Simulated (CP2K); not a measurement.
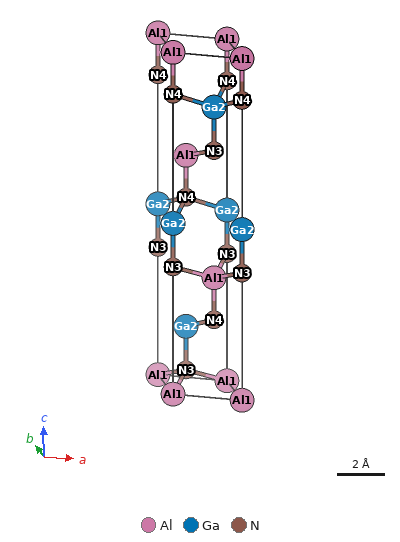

**Figure 1.** The structure as given in the input (ball-and-stick view of the cell 3 times as large as that of the calculation, set on its symmetry axes, seen slightly off an axis; atoms are numbered from 1 in the order of the input). An atom can appear more than once, as a periodic image.

Single-point calculation of AlGaN2

System: AlGaN2 (R3m, 4 atoms in the cell).
Method: with the settings of its input (CP2K 2026.2).

The structure was built on a prototype by a generator; it need not be a known phase. The geometry comes from this level: r2SCAN. It belongs to a series of runs on one base structure; here: CUTOFF = 1000.

Input:
```
&GLOBAL
 PROJECT run
 RUN_TYPE ENERGY_FORCE
 PRINT_LEVEL LOW
&END GLOBAL
&FORCE_EVAL
 METHOD QS
 STRESS_TENSOR ANALYTICAL
 &DFT
  BASIS_SET_FILE_NAME BASIS_MOLOPT
  POTENTIAL_FILE_NAME GTH_POTENTIALS
  &QS
   EXTRAPOLATION USE_GUESS
  &END QS
  &MGRID
   CUTOFF 1000
   REL_CUTOFF 50
  &END MGRID
  &XC
   &XC_FUNCTIONAL PBE
   &END XC_FUNCTIONAL
  &END XC
  &KPOINTS
   SCHEME MONKHORST-PACK 5 5 5
   SYMMETRY F
   FULL_GRID F
  &END KPOINTS
  &SCF
   ADDED_MOS 10
   EPS_SCF 1e-6
   MAX_SCF 80
   &DIAGONALIZATION
   &END DIAGONALIZATION
   &MIXING
    METHOD BROYDEN_MIXING
    ALPHA 0.3
   &END MIXING
   &SMEAR
    METHOD FERMI_DIRAC
    ELECTRONIC_TEMPERATURE [K] 232
   &END SMEAR
   &PRINT
    &ITERATION_INFO
    &END ITERATION_INFO
   &END PRINT
  &END SCF
  &PRINT
   &BAND_STRUCTURE
    FILE_NAME bands.bs
    ADDED_MOS 6
    &KPOINT_SET
     UNITS B_VECTOR
     SPECIAL_POINT 0.00000000 0.00000000 0.00000000
     NPOINTS 0
    &END KPOINT_SET
    &KPOINT_SET
     UNITS B_VECTOR
     SPECIAL_POINT -0.50000000 -0.50000000 -0.50000000
     NPOINTS 0
    &END KPOINT_SET
    &KPOINT_SET
     UNITS B_VECTOR
     SPECIAL_POINT -0.50000000 -0.18750003 -0.81249997
     NPOINTS 0
    &END KPOINT_SET
    &KPOINT_SET
     UNITS B_VECTOR
     SPECIAL_POINT -0.18750003 0.18750003 -0.50000000
     NPOINTS 0
    &END KPOINT_SET
    &KPOINT_SET
     UNITS B_VECTOR
     SPECIAL_POINT 0.00000000 0.00000000 -0.50000000
     NPOINTS 0
    &END KPOINT_SET
    &KPOINT_SET
     UNITS B_VECTOR
     SPECIAL_POINT 0.00000000 0.34375001 -0.34375001
     NPOINTS 0
    &END KPOINT_SET
    &KPOINT_SET
     UNITS B_VECTOR
     SPECIAL_POINT -0.34375001 0.00000000 -0.65624999
     NPOINTS 0
    &END KPOINT_SET
    &KPOINT_SET
     UNITS B_VECTOR
     SPECIAL_POINT -0.50000000 0.00000000 -0.50000000
     NPOINTS 0
    &END KPOINT_SET
   &END BAND_STRUCTURE
  &END PRINT
 &END DFT
 &SUBSYS
  &CELL
   A 5.43075163 0.00000000 0.00000000
   B 4.52562528 3.00196254 0.00000000
   C 4.52562528 1.36452825 2.67391880
  &END CELL
  &COORD
   SCALED
   Al 1.00025765 0.00025765 0.00025765
   Ga 0.49979719 0.49979719 0.49979719
   N 0.37234282 0.37234282 0.37234282
   N 0.87760234 0.87760234 0.87760234
  &END COORD
  &KIND Al
   BASIS_SET SZV-MOLOPT-SR-GTH
   POTENTIAL GTH-PBE
  &END KIND
  &KIND Ga
   BASIS_SET SZV-MOLOPT-SR-GTH
   POTENTIAL GTH-PBE
  &END KIND
  &KIND N
   BASIS_SET SZV-MOLOPT-SR-GTH
   POTENTIAL GTH-PBE
  &END KIND
 &END SUBSYS
 &PRINT
  &STRESS_TENSOR
  &END STRESS_TENSOR
  &FORCES
  &END FORCES
 &END PRINT
&END FORCE_EVAL
```

Run on 2 threads of Arm Neoverse V1, 24 GiB of memory available, shared host.

Launched with:
```bash
cp2k.psmp -i run.inp
```

Log:
```
g3b5ko

 CP2K| version string:                                       CP2K version 2026.2
 CP2K|            -lib tblite libvori libbqb
 CP2K| Input file name                                                   run.inp

 GLOBAL| Force Environment number                                              1
 GLOBAL| Cholesky decomposition library                                ScaLAPACK
 GLOBAL| Direct generalized diagonalization requested                          F
 GLOBAL| Matrix multiplication library                                 ScaLAPACK

 GENERATE|  Preliminary Number of Bonds generated:                             0
 GENERATE|  Achieved consistency in connectivity generation.

 *******************************************************************************
 *******************************************************************************
 **                                                                           **
 **     #####                         ##              ##                      **
 **    ##   ##            ##          ##              ##                      **
 **   ##     ##                       ##            ######                    **
 **   ##     ##  ##   ##  ##   #####  ##  ##   ####   ##    #####    #####    **
 **   ##     ##  ##   ##  ##  ##      ## ##   ##      ##   ##   ##  ##   ##   **
 **   ##  ## ##  ##   ##  ##  ##      ####     ###    ##   ######   ######    **
 **    ##  ###   ##   ##  ##  ##      ## ##      ##   ##   ##       ##        **
 **     #######   #####   ##   #####  ##  ##  ####    ##    #####   ##        **
 **           ##                                                    ##        **
 **                                                                           **
 **                                                ... make the atoms dance   **
 **                                                                           **
 **                      J. Chem. Phys. 152, 194103 (2020)                    **
 **                                                                           **
 *******************************************************************************

 *** available. The full set of unoccupied MOs will be used. Use           ***
 *** 'ADDED_MOS -1' to always use all available MOs and to get rid of this ***
 *** warning.                                                              ***

 TOTAL NUMBERS AND MAXIMUM NUMBERS

  Total number of            - Atomic kinds:                                   3
                             - Atoms:                                          4
                             - Shell sets:                                     4
                             - Shells:                                         9
                             - Primitive Cartesian functions:                 20
                             - Cartesian basis functions:                     22
                             - Spherical basis functions:                     21

  Maximum angular momentum of- Orbital basis functions:                        2
                             - Local part of the GTH pseudopotential:          2
                             - Non-local part of the GTH pseudopotential:      4

 SCF PARAMETERS         Density guess:                                    ATOMIC
                        --------------------------------------------------------
                        max_scf:                                              80
                        max_scf_history:                                       0
                        max_diis:                                              4
                        --------------------------------------------------------
                        eps_scf:                                        1.00E-06
                        eps_scf_history:                                0.00E+00
                        eps_diis:                                       1.00E-01
                        eps_eigval:                                     1.00E-05
                        --------------------------------------------------------
                        level_shift [a.u.]:                             0.000000
                        added MOs                                         8    0
                        --------------------------------------------------------
                        Mixing method:                            BROYDEN_MIXING
                                                charge density mixing in g-space
                        --------------------------------------------------------
                        Smear method:                                FERMI_DIRAC
                        Electronic temperature [K]:                        232.0
                        Electronic temperature [a.u.]:                  7.35E-04
                        Accuracy threshold:                             1.00E-10
                        --------------------------------------------------------
                        No outer SCF

 Extrapolation method: initial_guess

 Number of electrons:                                                         26
 Number of occupied orbitals:                                                 13
 Number of molecular orbitals:                                                21

 Number of orbital functions:                                                 21
 Number of independent orbital functions:                                     21

 SCF WAVEFUNCTION OPTIMIZATION

  ------------------------------------------------------------------------------
     1 NoMix/Diag. 0.30E+00    1.3     1.59697280       -96.5645445791 -9.66E+01
     2 Broy./Diag. 0.30E+00    2.0     0.19180808       -95.0345194022  1.53E+00
     3 Broy./Diag. 0.30E+00    2.1     0.09066428       -96.2855991904 -1.25E+00
     4 Broy./Diag. 0.30E+00    2.1     0.00641062       -96.5734242733 -2.88E-01
     5 Broy./Diag. 0.30E+00    2.1     0.00335027       -96.5316867416  4.17E-02
     6 Broy./Diag. 0.30E+00    2.1     0.00024674       -96.5484447676 -1.68E-02
     7 Broy./Diag. 0.30E+00    2.1     0.00022100       -96.5473326271  1.11E-03
     8 Broy./Diag. 0.30E+00    2.1     0.00002351       -96.5473179028  1.47E-05
     9 Broy./Diag. 0.30E+00    2.1     0.00002350       -96.5475118432 -1.94E-04
    10 Broy./Diag. 0.30E+00    2.1     0.00000458       -96.5475257118 -1.39E-05
    11 Broy./Diag. 0.30E+00    2.1     0.00000201       -96.5474635524  6.22E-05
    12 Broy./Diag. 0.30E+00    2.1     0.00000025       -96.5474551947  8.36E-06

  *** SCF run converged in    12 steps ***

  Electronic density on regular grids:        -25.9999999095        0.0000000905
  Core density on regular grids:               25.9999999978       -0.0000000022
  Total charge density on r-space grids:        0.0000000882
  Total charge density g-space grids:           0.0000000882

  Overlap energy of the core charge distribution:               0.00000000707401
  Self energy of the core charge distribution:               -152.63705149412226
  Core Hamiltonian energy:                                     46.31891333217190
  Hartree energy:                                              26.14706625024049
  Exchange-correlation energy:                                -16.37638329008547
  Electronic entropic energy:                                  -0.00000000000000
  Fermi energy:                                                 0.30989801705361

  Total energy:                                               -96.54745519472132
  Total energy (extrapolated to T->0):                        -96.54745519472132

 KPOINTS| Band Structure Calculation
 KPOINTS| Number of k-point sets                                               8
 KPOINTS| Number of added MOs/bands                                            6
 KPOINTS| Number of k-points in set    1                                       1
 KPOINTS| In units of b-vector [2pi/Bohr]
 KPOINTS| Special point     1 not specifi     0.000000     0.000000     0.000000
 KPOINTS| Time for k-point line                                            0.003
 KPOINTS| Number of k-points in set    2                                       1
 KPOINTS| In units of b-vector [2pi/Bohr]
 KPOINTS| Special point     1 not specifi    -0.500000    -0.500000    -0.500000
 KPOINTS| Time for k-point line                                            0.003
 KPOINTS| Number of k-points in set    3                                       1
 KPOINTS| In units of b-vector [2pi/Bohr]
 KPOINTS| Special point     1 not specifi    -0.500000    -0.187500    -0.812500
 KPOINTS| Time for k-point line                                            0.003
 KPOINTS| Number of k-points in set    4                                       1
 KPOINTS| In units of b-vector [2pi/Bohr]
 KPOINTS| Special point     1 not specifi    -0.187500     0.187500    -0.500000
 KPOINTS| Time for k-point line                                            0.003
 KPOINTS| Number of k-points in set    5                                       1
 KPOINTS| In units of b-vector [2pi/Bohr]
 KPOINTS| Special point     1 not specifi     0.000000     0.000000    -0.500000
 KPOINTS| Time for k-point line                                            0.003
 KPOINTS| Number of k-points in set    6                                       1
 KPOINTS| In units of b-vector [2pi/Bohr]
 KPOINTS| Special point     1 not specifi     0.000000     0.343750    -0.343750
 KPOINTS| Time for k-point line                                            0.003
 KPOINTS| Number of k-points in set    7                                       1
 KPOINTS| In units of b-vector [2pi/Bohr]
 KPOINTS| Special point     1 not specifi    -0.343750     0.000000    -0.656250
 KPOINTS| Time for k-point line                                            0.003
 KPOINTS| Number of k-points in set    8                                       1
 KPOINTS| In units of b-vector [2pi/Bohr]
 KPOINTS| Special point     1 not specifi    -0.500000     0.000000    -0.500000
 KPOINTS| Time for k-point line                                            0.003

 ENERGY| Total FORCE_EVAL ( QS ) energy [hartree]            -96.547459260343317

 FORCES| Atomic forces [hartree/bohr]
 FORCES|   Atom     x               y               z               |f|
 FORCES|      1  2.73653859E-03  8.25035411E-04  5.05242928E-04   2.90251569E-03
 FORCES|      2 -2.66704332E-03 -8.04232699E-04 -4.92450080E-04   2.82885443E-03
 FORCES|      3  4.46861234E-03  1.34743898E-03  8.25119692E-04   4.73971630E-03
 FORCES|      4 -4.58696987E-03 -1.38297422E-03 -8.46934339E-04   4.86520381E-03
 FORCES| Sum    -4.88622543E-05 -1.47325339E-05 -9.02179808E-06
 FORCES| Total atomic force                                       5.18262510E-05

 STRESS| Analytical stress tensor [bar]
 STRESS|                        x                   y                   z
 STRESS|      x        1.49428912384E+05  -2.06176133889E+01  -1.21737908999E+01
 STRESS|      y       -2.06176133889E+01   1.49488531769E+05  -3.69272012964E+00
 STRESS|      z       -1.21737908999E+01  -3.69272012964E+00   1.49492646656E+05
 STRESS| 1/3 Trace                                             1.49470030270E+05
 STRESS| Determinant                                           3.33935300700E+15

 STRESS| Eigenvectors and eigenvalues of the analytical stress tensor [bar]
 STRESS|                        1                   2                   3
 STRESS| Eigenvalues   1.49420241987E+05   1.49494815052E+05   1.49495033771E+05
 STRESS|      x           0.940250388230      0.026598240422     -0.339443281034
 STRESS|      y           0.293231628921     -0.569936133478      0.767585835954
 STRESS|      z           0.173044558518      0.821258386479      0.543682116134
```

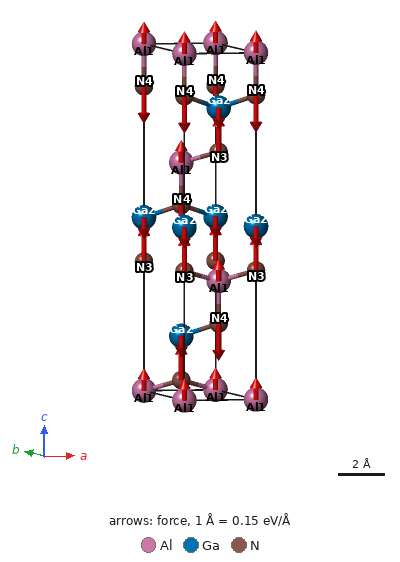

**Figure 2.** Forces on the atoms as red arrows (ball-and-stick view of the cell 3 times as large as that of the calculation, set on its symmetry axes, seen at an oblique angle; atoms are numbered from 1 in the order of the input). The largest act on N4 (0.25 eV/Å); N3 (0.24 eV/Å); Al1 (0.15 eV/Å); Ga2 (0.15 eV/Å). The geometry is not a stationary point of this energy.

Results in brief:

- outcome: converged
- space group (tolerance 0.01 Å): R3m (160)
- electrons treated: 26
- free energy: −2627.1902 eV
- band gap: 2.90 eV
- pressure: 14.95 GPa
- largest force (length of the vector): 0.250 eV/Å
- wall time: 29 s (CPU time 54 s)
- peak memory: 0.83 GiB

Notes:

Settings chosen away from the usual ones: CUTOFF = 1000. The cell is under a pressure of 14.9 GPa at this level, so it is not at its equilibrium volume.
